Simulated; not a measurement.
**Run report: HfO2, single-point calculation (part 2 of 2)**

Continued. System: HfO2 (6 atoms in the cell). Method: DFT, HSE06, plane waves, PAW, no spin polarisation; cutoff 420 eV, 4×4×4 k-mesh, fixed occupations. The structure was built on a prototype by a generator. The geometry comes from this level: r2SCAN (a point of a series of strains). It belongs to a series of runs on one base structure; here: epitaxial_xy strain -1.0%.

Geometry of the input (Å; fractional positions):
```
4.7899  0.0000  0.0000
0.0000  4.7899  0.0000
0.0000  0.0000  3.2414
Hf 0.0000  0.0000  0.0000
Hf 0.5000  0.5000  0.5000
O  0.3055  0.3055  0.0000
O  0.1945  0.8055  0.5000
O  0.8055  0.1945  0.5000
O  0.6945  0.6945  0.0000
```

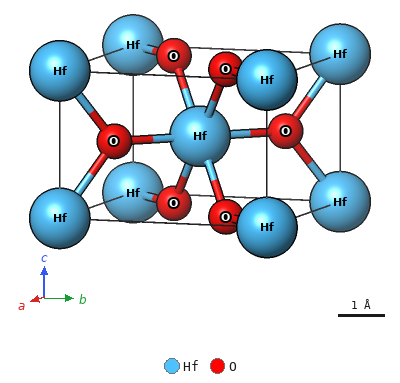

The input geometry (ball-and-stick view of the cell of the calculation, seen slightly off an axis). An atom can appear more than once, as a periodic image.

**Output, continued**
```
  k-point 0: bands = ["-51.3852", "-51.3722", "-19.0616", "-19.0616", "-18.6901", "-18.6901", "-18.5786", "-18.4910", "-7.7192", "-6.8969", "-5.6492", "-5.6492", "-1.2423", "-1.2423", "-1.2337", "-1.2026", "-1.2009", "-1.2009", "-1.1945", "-1.1945", "-1.1761", "-1.1699", "-1.1497", "-1.1465", "-1.0345", "-1.0345", "5.6994", "6.1987", "6.9511", "7.7484", "7.7484", "9.6589", "9.6589", "9.8064", "10.8591", "11.1849", "11.1849", "11.5727", "17.2901", "17.3664", "18.6481", "18.9505", "18.9505"]
  k-point 1: bands = ["-51.3725", "-51.3633", "-18.9513", "-18.9513", "-18.9281", "-18.8743", "-18.6904", "-18.6904", "-7.0210", "-6.4199", "-6.0267", "-6.0267", "-1.2299", "-1.2299", "-1.2087", "-1.2001", "-1.2001", "-1.1998", "-1.1874", "-1.1874", "-1.1835", "-1.1800", "-1.1702", "-1.1466", "-1.0964", "-1.0964", "6.6534", "6.8664", "7.6253", "7.8590", "7.8590", "8.4469", "9.2579", "10.1637", "10.1637", "10.5159", "10.5159", "11.0337", "18.2225", "18.3719", "18.7863", "19.0097", "19.0097"]
  k-point 2: bands = ["-51.3571", "-51.3571", "-19.2385", "-19.2385", "-18.7935", "-18.7935", "-18.7351", "-18.7351", "-6.3953", "-6.3953", "-6.1532", "-6.1532", "-1.2029", "-1.2029", "-1.2014", "-1.2014", "-1.1998", "-1.1998", "-1.1937", "-1.1937", "-1.1903", "-1.1903", "-1.1469", "-1.1469", "-1.1422", "-1.1422", "7.3220", "7.3220", "8.0459", "8.0459", "8.2788", "8.2788", "9.3452", "9.3452", "9.5419", "9.5419", "10.5572", "10.5572", "19.0279", "19.0279", "19.3492", "19.3492", "19.5530"]
  k-point 17: bands = ["-51.3571", "-51.3571", "-19.2363", "-19.2363", "-18.8003", "-18.8003", "-18.7389", "-18.7389", "-6.4573", "-6.4573", "-6.0666", "-6.0666", "-1.2030", "-1.2030", "-1.2008", "-1.2008", "-1.1985", "-1.1985", "-1.1976", "-1.1976", "-1.1887", "-1.1887", "-1.1480", "-1.1480", "-1.1378", "-1.1378", "7.2069", "7.2069", "7.2998", "7.2998", "8.2640", "8.2640", "9.5707", "9.5707", "10.4398", "10.4398", "11.0782", "11.0782", "18.5081", "18.5081", "19.3313", "19.3313", "19.7577"]
```

**File bands.tsv**
```
# k_distance	band_0	band_1	band_2	band_3	band_4	band_5	band_6	band_7	band_8	band_9	band_10	band_11	band_12	band_13	band_14	band_15	band_16	band_17	band_18	band_19	band_20	band_21	band_22	band_23	band_24	band_25	band_26	band_27	band_28	band_29	band_30	band_31	band_32	band_33	band_34	band_35	band_36	band_37	band_38	band_39	band_40	band_41	band_42
# fermi_ev = 11.572711
# lock_threshold_ev = 1e-6
# [0, 0, 0] at k_distance = 0.000000
# [0, 0.5, 0] at k_distance = 0.655879
# [0.5, 0.5, 0] at k_distance = 1.311757
# [0, 0, 0.5] at k_distance = 2.653302
# [0, 0.5, 0.5] at k_distance = 3.309180
# [0.5, 0.5, 0.5] at k_distance = 3.965059
# levels_relative_to = fermi_ev
# free_energy_ev = -33723.490214
# largest_residual_norms_ev = 9.246e-5 9.247e-5 3.154e-4 3.209e-4 6.589e-4 6.653e-4 7.912e-4 7.913e-4 4.080e-4 4.093e-4 3.441e-4 3.536e-4 1.523e-3 1.544e-3 1.767e-3 1.769e-3 2.331e-3 2.333e-3 1.863e-3 1.901e-3 3.354e-3 2.840e-3 3.259e-3 3.259e-3 1.219e-3 1.222e-3 1.358e-3 1.394e-3 8.723e-4 8.737e-4 9.539e-4 1.107e-3 1.516e-3 1.645e-3 1.806e-3 1.818e-3 1.494e-3 1.501e-3 1.359e-3 1.361e-3 1.223e-3 1.223e-3 1.330e-3
0.000000	-62.957868	-62.944890	-30.634347	-30.634347	-30.262834	-30.262834	-30.151320	-30.063665	-19.291884	-18.469597	-17.221909	-17.221909	-12.814962	-12.814962	-12.806389	-12.775268	-12.773620	-12.773620	-12.767209	-12.767209	-12.748850	-12.742602	-12.722417	-12.719259	-12.607235	-12.607235	-5.873264	-5.374060	-4.621580	-3.824339	-3.824339	-1.913857	-1.913857	-1.766326	-0.713595	-0.387839	-0.387839	0.000000	5.717398	5.793685	7.075349	7.377812	7.377812
0.655879	-62.951347	-62.951347	-30.496019	-30.496019	-30.418522	-30.418522	-30.107413	-30.107413	-18.454284	-18.454284	-17.710861	-17.710861	-12.788033	-12.788033	-12.780930	-12.780930	-12.774410	-12.774410	-12.755552	-12.755552	-12.745602	-12.745602	-12.724595	-12.724595	-12.712069	-12.712069	-4.430468	-4.430468	-3.711799	-3.711799	-2.993835	-2.993835	-2.853103	-2.853103	-1.529190	-1.529190	-0.687307	-0.687307	6.399728	6.399728	8.075331	8.075331	8.357518
1.311757	-62.951310	-62.951310	-30.665303	-30.665303	-30.243138	-30.243138	-30.107196	-30.107196	-18.805161	-18.805161	-17.291766	-17.291766	-12.817163	-12.817163	-12.791185	-12.791185	-12.767818	-12.767818	-12.763922	-12.763922	-12.745465	-12.745465	-12.720404	-12.720404	-12.630323	-12.630323	-5.630035	-5.630035	-3.914572	-3.914572	-2.486078	-2.486078	-1.814106	-1.814106	-1.187281	-1.187281	-0.736908	-0.736908	5.997140	5.997140	7.455463	7.455463	8.526301
2.653302	-62.929836	-62.929836	-30.811170	-30.811170	-30.366201	-30.366201	-30.307802	-30.307802	-17.968047	-17.968047	-17.725863	-17.725863	-12.775619	-12.775619	-12.774090	-12.774090	-12.772549	-12.772549	-12.766411	-12.766411	-12.763005	-12.763005	-12.719659	-12.719659	-12.714936	-12.714936	-4.250681	-4.250681	-3.526799	-3.526799	-3.293926	-3.293926	-2.227513	-2.227513	-2.030815	-2.030815	-1.015482	-1.015482	7.455141	7.455141	7.776460	7.776460	7.980314
3.309180	-62.929817	-62.929817	-30.863730	-30.863730	-30.320789	-30.320789	-30.294870	-30.294870	-18.476965	-18.476965	-17.176815	-17.176815	-12.789924	-12.789924	-12.775333	-12.775333	-12.773890	-12.773890	-12.769533	-12.769533	-12.757271	-12.757271	-12.746446	-12.746446	-12.648727	-12.648727	-4.983780	-4.983780	-3.769036	-3.769036	-2.543745	-2.543745	-1.870492	-1.870492	-1.855206	-1.855206	-0.933790	-0.933790	5.921450	5.921450	8.090334	8.090334	8.919425
3.965059	-62.929783	-62.929783	-30.808989	-30.808989	-30.373018	-30.373018	-30.311568	-30.311568	-18.030044	-18.030044	-17.639349	-17.639349	-12.775668	-12.775668	-12.773536	-12.773536	-12.771220	-12.771220	-12.770316	-12.770316	-12.761416	-12.761416	-12.720736	-12.720736	-12.710516	-12.710516	-4.365842	-4.365842	-4.272893	-4.272893	-3.308696	-3.308696	-2.002037	-2.002037	-1.132944	-1.132944	-0.494532	-0.494532	6.935378	6.935378	7.758542	7.758542	8.185023
```

**File rho_z.tsv**
```
# z_ang	rho[e/angstrom^3]
# format = dft-planar-average/11
# lattice	4.789899362	0.000000000	0.000000000
# lattice	0.000000000	4.789899362	0.000000000
# lattice	0.000000000	0.000000000	3.241360567
# sites	6
# site	72	0.000000000	0.000000000	0.000000000
# site	72	2.394949681	2.394949681	1.620680283
# site	8	1.463217835	1.463217835	0.000000000
# site	8	0.931731846	3.858167517	1.620680283
# site	8	3.858167517	0.931731846	1.620680283
# site	8	3.326681527	3.326681527	0.000000000
0.000000	1.785161e0
0.135057	1.664920e0
0.270113	1.352570e0
0.405170	9.679032e-1
0.540227	6.376800e-1
0.675283	4.330543e-1
0.810340	3.660922e-1
0.945397	4.330543e-1
1.080454	6.376800e-1
1.215510	9.679032e-1
1.350567	1.352570e0
1.485624	1.664920e0
1.620680	1.785161e0
1.755737	1.664920e0
1.890794	1.352570e0
2.025850	9.679032e-1
2.160907	6.376800e-1
2.295964	4.330543e-1
2.431020	3.660922e-1
2.566077	4.330543e-1
2.701134	6.376800e-1
2.836190	9.679032e-1
2.971247	1.352570e0
3.106304	1.664920e0
```

**File v_z.tsv**
```
# z_ang	v_es[eV]	v_tot[eV]
# format = dft-planar-average/11
# xc	hse06
# density_cutoff_ev	1680
# datasets	Hf=:simpson_from_first_knot:soft:fock:shift=0	O=:simpson_from_first_knot:soft:fock:shift=0
# lattice	4.789899362	0.000000000	0.000000000
# lattice	0.000000000	4.789899362	0.000000000
# lattice	0.000000000	0.000000000	3.241360567
# sites	6
# site	72	0.000000000	0.000000000	0.000000000
# site	72	2.394949681	2.394949681	1.620680283
# site	8	1.463217835	1.463217835	0.000000000
# site	8	0.931731846	3.858167517	1.620680283
# site	8	3.858167517	0.931731846	1.620680283
# site	8	3.326681527	3.326681527	0.000000000
0.000000	5.683344e0	-4.329828e0
0.135057	6.027623e0	-3.839728e0
0.270113	7.009032e0	-2.520828e0
0.405170	8.416053e0	-6.944864e-1
0.540227	1.009468e1	1.437901e0
0.675283	1.152936e1	3.231517e0
0.810340	1.200471e1	3.839699e0
0.945397	1.152936e1	3.231517e0
1.080454	1.009468e1	1.437901e0
1.215510	8.416053e0	-6.944864e-1
1.350567	7.009032e0	-2.520828e0
1.485624	6.027623e0	-3.839728e0
1.620680	5.683344e0	-4.329828e0
1.755737	6.027623e0	-3.839728e0
1.890794	7.009032e0	-2.520828e0
2.025850	8.416053e0	-6.944864e-1
2.160907	1.009468e1	1.437901e0
2.295964	1.152936e1	3.231517e0
2.431020	1.200471e1	3.839699e0
2.566077	1.152936e1	3.231517e0
2.701134	1.009468e1	1.437901e0
2.836190	8.416053e0	-6.944864e-1
2.971247	7.009032e0	-2.520828e0
3.106304	6.027623e0	-3.839728e0
```

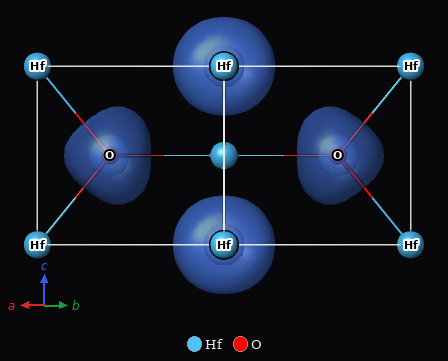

Isosurface of the electron localisation function at 0.7 (blue), seen along [110]. Core shells and regions of very low density are left out. Sticks mark near contacts. The outline is the cell set on symmetry axes. Values along some short contacts: Hf–O (2.07 Å): the ELF peaks at about 0.85 in the valence shell of O, 0.6 Å from its nucleus, and drops to about 0.15 between the two atoms. The plotted fields are those of the smooth pseudo-waves, so they aren't physical inside the PAW spheres.

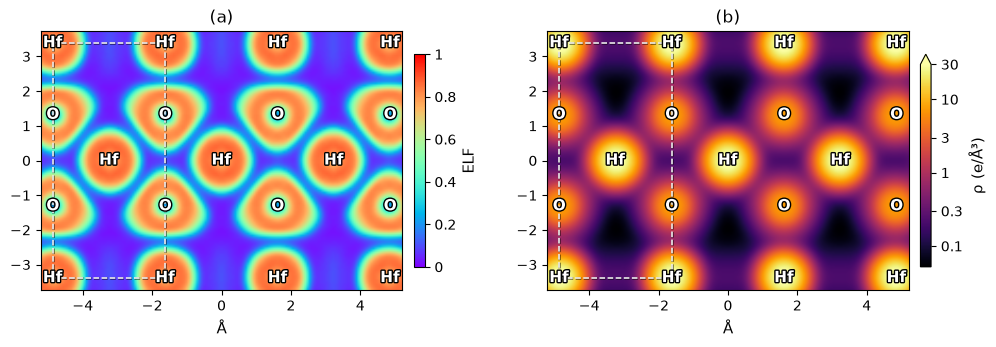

(a) electron localisation function; (b) valence pseudo-density on the (11̄0) plane of the conventional cell. Hf–O (2.07 Å): ρ is about 0.79 e/Å³ halfway; the ELF peaks at about 0.85 in the valence shell of O, 0.6 Å from its nucleus, and drops to about 0.15 between the two atoms. Away from the nuclei the density in this plane falls to 0.05 e/Å³ at its lowest. The strong features right at Hf lie inside the PAW spheres (semicore, d or f shells) and say nothing about bonding.

**Results in brief**

| quantity | value |
| --- | --- |
| outcome | converged |
| space group (tolerance 0.01 Å) | P4₂/mnm (136) |
| electrons treated | 76 |
| free energy | −33723.4902 eV |
| Fermi energy | 11.573 eV |
| gap on the k-point mesh | 5.72 eV |
| pressure | 2.97 GPa |
| largest force (length of the vector) | 0.057 eV/Å |
| hardware | 1 × NVIDIA H100 80GB HBM3, 2 threads of AMD EPYC (Zen 3), 144 GiB of memory available, shared host |
| wall time | 71 s (CPU time 94 s) |
| peak memory | 2.4 GiB |

**Notes**

The program warns: the exchange loop's threshold is looser than advised for the stress; the SCF threshold is looser than advised for the printed stress. Spin–orbit coupling is left out, which matters for Hf.
